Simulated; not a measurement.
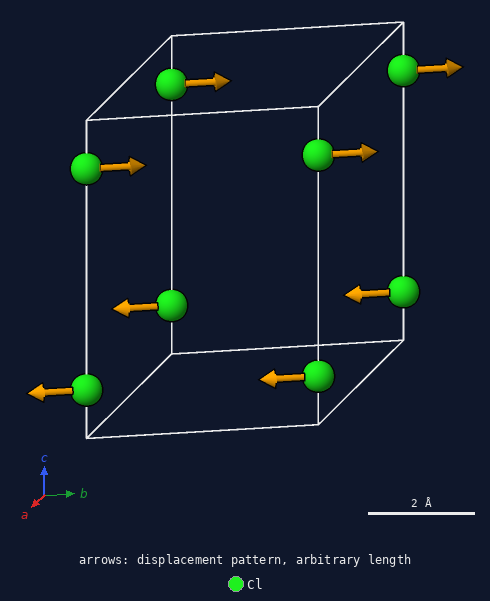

One vibrational mode of crystalline Cl (a generated structure) at the zone centre. The orange arrows give the relative displacements of the atoms. Style: ball-and-stick. Shown: the cell of the calculation, from a free direction.

The calculation used DFT PBE, scalar-relativistic, plane waves, PAW. (plane-wave cutoff 420 eV; k-point mesh 9 × 9 × 6; occupations fixed; no spin polarisation)

Frequencies are those without the non-analytic (LO–TO) term.

> Give the symmetry, activity and frequency of this mode.

This is the E₁g mode (doubly degenerate; one member of the set is drawn) at 35i cm⁻¹, the lowest optical level, Raman-active by symmetry. All motion is along b; atoms of one kind move against one another, with no net shift of their sublattice; the Cl–Cl bond lengths don't change to first order, so for these it is a bending, tilting or sliding motion. The frequency is imaginary, so the structure is unstable against this distortion. Freezing in the drawn pattern lowers the space group from P6/mmm to C2/m (No. 12).

Run time: the PBE phonon run behind this took 2.9 min (wall time) on one thread of Intel Xeon Platinum 8488C (Sapphire Rapids), with a peak memory of 0.93 GiB. Command: `dft run input.yaml --threads 1 --pin off --max-ram 2048MiB --backend cpu --events-out ev --progress --plain --runs-dir out`. The host was shared, and the program was a development build.
